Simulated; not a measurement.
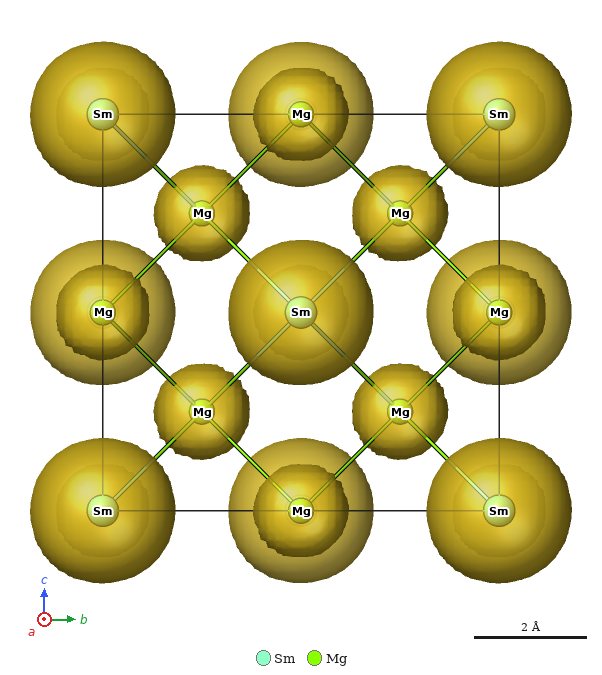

Figure. SmMg$_{3}$. Isosurface of the valence charge density (pseudo) at 0.2 e/Å³ (yellow), seen along the a axis. Sticks mark near contacts.

Space group Fm-3m; a generated structure, not necessarily the stable one; changed on purpose from its base cell (volume × 0.91); computed pressure about 5 GPa in this cell; computed without spin polarisation; no Hubbard U on the f states and no spin–orbit coupling.

Level of theory: DFT PBE, scalar-relativistic, plane waves, PAW; 4f electrons in the core of a trivalent norm-conserving potential.

Core electrons are replaced by pseudopotentials, and the valence fields are smoothed inside the atomic spheres.

Which contacts does the surface bridge?

At this value the density breaks into separate islands; it holds about 80 % of the electrons treated as valence (semicore included). It bridges none of the near contacts. It is pinched off along the sampled Mg–Mg (3.09 Å) and Sm–Mg (3.09 Å) contacts. On the grid the lowest density along these lines, outside the cores, is 0.11 e/Å³ (Mg–Mg, 3.09 Å) and 0.11 e/Å³ (Sm–Mg, 3.09 Å).

Timing: a run of the PBE single point behind this (4 atoms in its input) took 2.6 s of wall time on one thread of AMD EPYC 9R45 (Zen 5), with a peak memory of 0.47 GiB. Command: `dft run input.yaml --threads 1 --pin off --max-ram 2816MiB --backend cpu --events-out ev --progress --plain --runs-dir out`. The host was shared, and the program was a development build.
